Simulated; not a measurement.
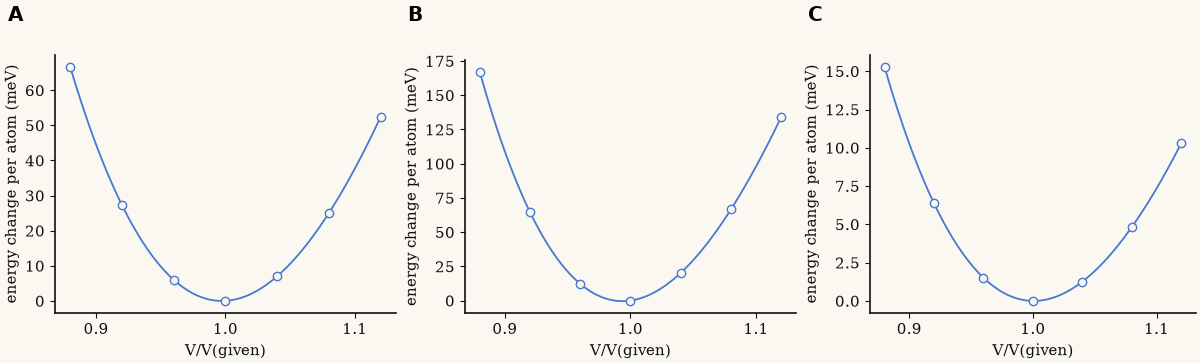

Each panel shows the energy change per atom against V/V(given) for one of these solids: Mo, Pm-3m (No. 221), 17.9 Å³/atom; Na, P6_3/mmc (No. 194), 39.5 Å³/atom; Y, P6_3/mmc (No. 194), 34.2 Å³/atom.

How it was computed, with an electronic-structure code: plane-wave DFT, scalar-relativistic PAW made under PBE with cores redone for the functional, no dispersion; the given relaxed cell is scaled uniformly, energy at zero smearing counts from the unscaled cell, pressure at the given Fermi-Dirac smearing is positive in compression. Level: RPBE, no spin polarisation.

Question: Match the panels to the solids.

Answer: A is Y (energy change per atom from 0.00 meV to 66.64 meV, V0 34.12 Å³/atom, B0 38.2 GPa); B is Mo (energy change per atom from 0 meV to 167 meV, V0 17.82 Å³/atom, B0 185 GPa); C is Na (energy change per atom from 0.00 meV to 15.28 meV, V0 39.57 Å³/atom, B0 6.99 GPa).

Time and hardware: 21 timed runs behind this (RPBE equation of state) needed 0.68 to 3.6 s of wall time each (median 1.3 s), on 2 to 4 threads of Arm Neoverse V2 (where recorded). Some hosts were shared, and the program was a development build.
